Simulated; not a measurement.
## Geometry relaxation, with input and output: Ba$_{7}$TiZr$_{8}$O$_{24}$ (charge +1) (part 3 of 3)

Ba$_{7}$TiZr$_{8}$O$_{24}$ (defect cell, 40 atoms in the cell, total charge +1); DFT, PBEsol, PAW, plane waves; cutoff 420 eV, 1×1×1 k-mesh, Fermi–Dirac smearing of 0.01 eV.

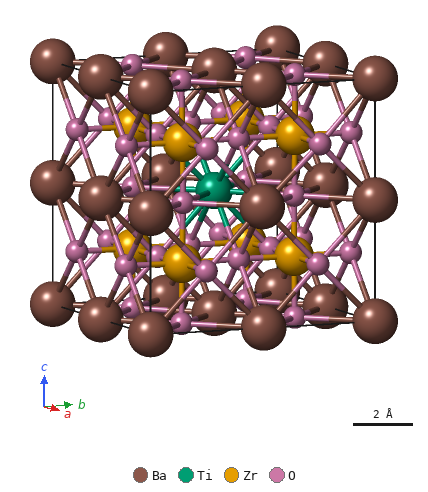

Fig. 1: The structure as given in the input (ball-and-stick view of the cell of the calculation, seen slightly off an axis).

Output, continued
```
--- Forces (eV/Å), atoms counted from 1 ---
  atom   1  Ba     0.00068359    -0.00382594     0.00002655
  atom   2  Ba     0.00219849    -0.00345114     0.00529901
  atom   3  Ba    -0.00472559     0.00019383     0.00135803
  atom   4  Ba    -0.00642639     0.00165955    -0.00341635
  atom   5  Ba    -0.01158220    -0.00789368     0.00152923
  atom   6  Ba    -0.01132722     0.00078622     0.00428925
  atom   7  Ba     0.01149928     0.00352012     0.00094579
  atom   8  Ti    -0.01666521    -0.00255539     0.00737517
  atom   9  Zr    -0.01527021    -0.00275411     0.00003583
  atom  10  Zr    -0.01812986    -0.00698460     0.01199294
  atom  11  Zr    -0.01611421     0.00733785     0.00747968
  atom  12  Zr    -0.01535401     0.00668066     0.00263788
  atom  13  Zr    -0.02010761     0.00323918     0.01436480
  atom  14  Zr    -0.01764035     0.00369521     0.00090717
  atom  15  Zr    -0.01130739    -0.00139703    -0.00155606
  atom  16  Zr    -0.01460921     0.00264250     0.00925891
  atom  17  O     -0.00376511    -0.00354245    -0.00416511
  atom  18  O     -0.00058677     0.00697795    -0.00212516
  atom  19  O      0.00338491    -0.00644311    -0.00359001
  atom  20  O      0.01255484    -0.00692091    -0.00541403
  atom  21  O     -0.00432766     0.00139397    -0.00459316
  atom  22  O      0.00301866    -0.00107925    -0.00318498
  atom  23  O      0.00108843     0.00669778     0.00213384
  atom  24  O      0.01117964     0.01269326     0.00282945
  atom  25  O      0.01605599    -0.00074420    -0.00141423
  atom  26  O      0.01604372    -0.00077003    -0.00006147
  atom  27  O     -0.00054724     0.00147511    -0.00099391
  atom  28  O      0.00478080    -0.00338440    -0.00065669
  atom  29  O      0.00824911    -0.00048981    -0.00428812
  atom  30  O      0.00924032     0.00148850     0.00008505
  atom  31  O      0.00110142     0.00507339    -0.00804620
  atom  32  O      0.00839427    -0.00185106    -0.00403031
  atom  33  O      0.00693072     0.00089258     0.00169147
  atom  34  O      0.01071523    -0.00050941    -0.00781669
  atom  35  O      0.01219075     0.00111704    -0.00431253
  atom  36  O      0.01109924     0.00196247    -0.00067619
  atom  37  O      0.01108819     0.00165418    -0.00683847
  atom  38  O      0.00678575     0.00266964     0.00053343
  atom  39  O      0.00952586    -0.01156744    -0.00214488
  atom  40  O      0.01068925    -0.00761212    -0.00545632
  max |Σ_I F_I| component: 7.49e-5 eV/Å
--- Charged-cell corrections in eV (Makov–Payne, q = +1.000 e, ε = 40.000) ---
  F (periodic)     = -90084.055861  (uncorrected; the corrections below are reported, never added to it)
  E_corr1          = +0.061074  (monopole, q²α_M/2εL)
  F Makov-Payne    = -90083.994787  (F + E_corr1; no measured alignment; for a localised charge, not one spread in a band: unchecked)
--- Band table (eV) ---
  k-point 0 ↑: bands = ["-46.4276", "-37.7073", "-37.7058", "-37.7009", "-37.6995", "-37.3183", "-37.3171", "-37.3139", "-37.3126", "-22.9405", "-22.9402", "-22.7495", "-16.1832", "-16.1745", "-16.1543", "-16.1507", "-16.0404", "-16.0089", "-16.0032", "-15.9940", "-15.9896", "-15.9767", "-15.9758", "-15.9533", "-15.8231", "-15.8001", "-15.7652", "-15.7374", "-15.6672", "-15.6341", "-15.6277", "-15.6153", "-15.5907", "-15.5665", "-15.5538", "-15.5396", "-15.4350", "-15.4285", "-15.3632", "-15.2772",
      "-15.2470", "-15.2353", "-15.1297", "-7.5467", "-7.2146", "-7.1661", "-7.1302", "-6.6802", "-6.6455", "-6.6415", "-6.4831", "-6.4422", "-6.4001", "-6.3520", "-6.3229", "-6.3214", "-6.3025", "-6.2895", "-6.2801", "-5.8137", "-5.7655", "-5.7365", "-5.7335", "-5.7171", "-5.7145", "-5.6602", "-5.6523", "-1.0409", "-0.9584", "-0.8572", "-0.8343", "-0.8096", "-0.7729", "-0.7196", "-0.7177", "-0.6598", "-0.6027", "-0.5989", "-0.5779", "-0.5531",
      "-0.5394", "-0.5092", "-0.4749", "-0.4513", "-0.4351", "-0.3786", "-0.3313", "-0.2970", "4.9862", "5.2316", "5.4041", "5.6825", "5.7797", "5.8880", "5.9428", "6.0866", "6.1120", "6.1476", "6.1566", "6.1634", "6.1749", "6.1869", "6.1957", "6.2462", "6.2920", "6.3801", "6.4904", "6.6098", "6.7025", "6.7372", "6.8954", "6.9824", "6.9922", "7.0169", "7.0561", "7.1727", "7.2565", "7.2806", "7.2915", "7.3233",
      "7.3624", "7.4170", "7.4467", "7.4848", "7.5209", "7.6187", "7.6385", "7.6882", "7.7459", "7.7554", "7.8673", "8.0127", "8.0203", "8.0779", "8.1184", "8.1886", "8.1923", "8.2690", "8.2866", "8.3527", "8.3732", "8.4415", "8.4632", "8.4818", "8.5384", "8.6018", "8.6136", "8.6583", "8.6695", "8.7250", "8.7468", "8.7791", "8.7895", "8.8958", "8.9677", "9.1002", "9.1866", "9.2016", "9.2038", "9.2738",
      "11.5272", "12.5809", "12.7380", "12.7998", "13.3295", "13.3534", "13.4311", "13.5193", "13.5384", "13.7614", "14.2513", "14.3344", "14.4559", "14.4985", "14.6637", "14.6919", "14.7864", "14.7979", "14.8407", "14.8525", "14.9366", "14.9659", "15.0043", "15.1256", "15.1828", "15.3153", "15.3274", "15.4422", "15.5091", "15.5188", "15.6044", "15.6862", "16.0439", "16.1606", "16.2047", "16.3135", "16.3280", "16.3770", "16.4350", "16.5656",
      "16.5741"]
  k-point 0 ↓: bands = ["-45.7643", "-37.7076", "-37.7060", "-37.7013", "-37.6998", "-37.3185", "-37.3172", "-37.3141", "-37.3128", "-22.4558", "-22.4464", "-21.7491", "-16.1832", "-16.1747", "-16.1544", "-16.1507", "-16.0404", "-16.0089", "-16.0033", "-15.9940", "-15.9899", "-15.9772", "-15.9761", "-15.9536", "-15.8231", "-15.7996", "-15.7650", "-15.7375", "-15.6671", "-15.6339", "-15.6278", "-15.6154", "-15.5908", "-15.5666", "-15.5540", "-15.5398", "-15.4347", "-15.4281", "-15.3632", "-15.2667",
      "-15.2461", "-15.2350", "-15.1290", "-7.5430", "-7.2187", "-7.1657", "-7.1311", "-6.6778", "-6.6433", "-6.6388", "-6.4808", "-6.4413", "-6.3997", "-6.3499", "-6.3209", "-6.3191", "-6.3015", "-6.2878", "-6.2804", "-5.8112", "-5.7634", "-5.7340", "-5.7310", "-5.7141", "-5.7120", "-5.6576", "-5.6488", "-1.0354", "-0.9570", "-0.8562", "-0.8296", "-0.7942", "-0.7717", "-0.7178", "-0.7144", "-0.6463", "-0.6018", "-0.5979", "-0.5772", "-0.5486",
      "-0.5356", "-0.5082", "-0.4731", "-0.4460", "-0.4293", "-0.3777", "-0.3296", "-0.2958", "5.0050", "5.2483", "5.4110", "5.7184", "5.7813", "5.9111", "5.9678", "6.1054", "6.1146", "6.1521", "6.1588", "6.1657", "6.1793", "6.1883", "6.2010", "6.2499", "6.3019", "6.3934", "6.5192", "6.6199", "6.7112", "6.7501", "6.9092", "6.9909", "6.9966", "7.0201", "7.0600", "7.1873", "7.2582", "7.2832", "7.2930", "7.3267",
      "7.3638", "7.4182", "7.4538", "7.4866", "7.5275", "7.6201", "7.6437", "7.6943", "7.7494", "7.7650", "7.8703", "8.0129", "8.0259", "8.0840", "8.1228", "8.1901", "8.2021", "8.2821", "8.2884", "8.3604", "8.3748", "8.4489", "8.4655", "8.4844", "8.5435", "8.6040", "8.6195", "8.6634", "8.6718", "8.7296", "8.7494", "8.7851", "8.7926", "8.8998", "8.9699", "9.1085", "9.1888", "9.2065", "9.2153", "9.2773",
      "12.8710", "13.0134", "13.0577", "13.1592", "13.3610", "13.3661", "13.4618", "13.5537", "13.5742", "13.7882", "14.2848", "14.3647", "14.4776", "14.5475", "14.6689", "14.7099", "14.8019", "14.8152", "14.8448", "14.8736", "14.9416", "14.9677", "15.0191", "15.2456", "15.3080", "15.3696", "15.4029", "15.4738", "15.5207", "15.5449", "15.6790", "15.7587", "16.1063", "16.2002", "16.2343", "16.3242", "16.3515", "16.3987", "16.4922", "16.5824",
      "16.5899"]
--- Relaxed structure (15 steps of the walk, 15 accepted, 0 SCFs on fresh bases) ---
  F+E_penalty+E_count = -90084.05586085 eV   max|allowed force component| = 2.011e-2 eV/Å
  atoms:
    - { symbol: Ba, position: [0.0020151653135363286, 1.0172062023327646, 0.0013731645273404333] }
    - { symbol: Ba, position: [1.0003439936283902, 0.014514551339543809, 0.5012609209735657] }
    - { symbol: Ba, position: [1.0011423016245105, 0.48217241602603234, 0.0006858123281507897] }
    - { symbol: Ba, position: [1.0017283125647927, 0.4933637827610425, 0.5007216831505711] }
    - { symbol: Ba, position: [0.501590280911164, 1.0146225485084674, 0.0006130310464023399] }
    - { symbol: Ba, position: [0.5011331057517355, 1.0344521765943355, 0.5007976846829613] }
    - { symbol: Ba, position: [0.5007261467749604, 0.4933303844976053, 1.001278186238001] }
    - { symbol: Ti, position: [0.5000759522280116, 0.6485058028747822, 0.5003436571760017] }
    - { symbol: Zr, position: [0.25278692461224883, 0.2553646667495843, 0.2527302875699278] }
    - { symbol: Zr, position: [0.25264319961065024, 0.25520818675285784, 0.7490135039826278] }
    - { symbol: Zr, position: [0.2454318044148113, 0.7501632608826708, 0.24554131552824013] }
    - { symbol: Zr, position: [0.24549360511623755, 0.7500885960498623, 0.755509566531123] }
    - { symbol: Zr, position: [0.7493384316721083, 0.25516480979552136, 0.2523570340700966] }
    - { symbol: Zr, position: [0.7493698624384928, 0.25502430479268057, 0.7492770242923348] }
    - { symbol: Zr, position: [0.7554432392953196, 0.7499646428381325, 0.24557897990106234] }
    - { symbol: Zr, position: [0.7554904221459348, 0.7496166289755615, 0.7556074765565723] }
    - { symbol: O, position: [0.24583325172631068, 0.23686588691756055, 0.00016037075759286817] }
    - { symbol: O, position: [0.23808310010091122, 0.2452042228509284, 0.5002286830464658] }
    - { symbol: O, position: [0.26703044937865106, 0.7545290172788849, 0.00030140220387289956] }
    - { symbol: O, position: [0.27796777000555184, 0.7206475429626974, 0.5003058923770334] }
    - { symbol: O, position: [0.7545935639973249, 0.2313286573926039, 0.0003269786794505347] }
    - { symbol: O, position: [0.762208592816347, 0.24897891913895925, 0.5004464956820704] }
    - { symbol: O, position: [0.7329931249807842, 0.758614362909942, 1.000236995835815] }
    - { symbol: O, position: [0.7222114821823187, 0.7141858362652785, 0.5000778626967586] }
    - { symbol: O, position: [-0.0002643703428798095, 0.23492894066862155, 0.24596799164232075] }
    - { symbol: O, position: [0.9998850684614603, 0.23278593005017043, 0.7546234941454559] }
    - { symbol: O, position: [-7.482659733443938e-5, 0.7560747349912481, 0.26743237444786044] }
    - { symbol: O, position: [-0.00015621869647016294, 0.7575926801686006, 0.733172107364115] }
    - { symbol: O, position: [0.499963415271624, 0.24659173787445246, 0.23821176292667484] }
    - { symbol: O, position: [0.5001673748111126, 0.24806457357886894, 0.7624377196097507] }
    - { symbol: O, position: [0.49989528967147767, 0.7186256755630125, 0.2782045881133578] }
    - { symbol: O, position: [0.4996680907017353, 0.7158380414139217, 0.7224991894039691] }
    - { symbol: O, position: [0.2589355010191104, 0.9935306764292361, 0.25807856355146397] }
    - { symbol: O, position: [0.26085960999252217, -0.006717329450167121, 0.7413201365842995] }
    - { symbol: O, position: [0.2303458357342252, 0.4982777043388269, 0.2334375148773515] }
    - { symbol: O, position: [0.22798320518202284, 0.49822930425713624, 0.7653121722769514] }
    - { symbol: O, position: [0.7386370427952598, -0.007046965971828743, 0.2631153737495345] }
    - { symbol: O, position: [0.7366745754331834, -0.007338959729840133, 0.736269013955814] }
    - { symbol: O, position: [0.7661480626675058, 0.4982142311706491, 0.22771850362237944] }
    - { symbol: O, position: [0.7689062606043404, 0.4982886171587921, 0.7715294838946645] }
--- Löwdin populations: 40 sites ---
  site symbol       q [e]    m [muB]
     0     Ba      8.1974     0.0001
     1     Ba      8.2057     0.0007
     2     Ba      8.1970     0.0003
     3     Ba      8.2046     0.0036
     4     Ba      8.2058     0.0007
     5     Ba      8.1947     0.0107
     6     Ba      8.2046     0.0036
     7     Ti     10.8795     0.9517
     8     Zr     10.7836     0.0004
     9     Zr     10.7848     0.0008
    10     Zr     10.7656     0.0004
    11     Zr     10.7639     0.0011
    12     Zr     10.7843     0.0007
    13     Zr     10.7847     0.0005
    14     Zr     10.7632     0.0011
    15     Zr     10.7647     0.0008
    16      O      6.8755     0.0001
    17      O      6.8349     0.0017
    18      O      6.7938    -0.0006
    19      O      6.7372    -0.0050
    20      O      6.8767     0.0002
    21      O      6.8323     0.0036
    22      O      6.7938    -0.0006
    23      O      6.7328    -0.0060
    24      O      6.8754     0.0001
    25      O      6.8762     0.0002
    26      O      6.7936    -0.0006
    27      O      6.7940    -0.0006
    28      O      6.8344     0.0017
    29      O      6.8325     0.0036
    30      O      6.7359    -0.0052
    31      O      6.7340    -0.0060
    32      O      6.8482    -0.0001
    33      O      6.8497    -0.0001
    34      O      6.8266     0.0044
    35      O      6.8250     0.0031
    36      O      6.8520    -0.0001
    37      O      6.8560    -0.0003
    38      O      6.8246     0.0029
    39      O      6.8244     0.0040
  spilling = 0.008899 (of n_electrons = 321.000000)
```

Cost: a run of the PBEsol relaxation behind this (40 atoms in its input) took 15 s of wall time on one NVIDIA GB200 GPU, with 8 threads of Arm Neoverse V2. Command: `dft run in.yaml --threads 8 --pin off --max-ram 118750MiB --runs-dir r --events-out ev --progress --plain --backend cuda --devices 0, --max-vram 170GiB`. The host was shared, so the time is rough. The program was a development build.
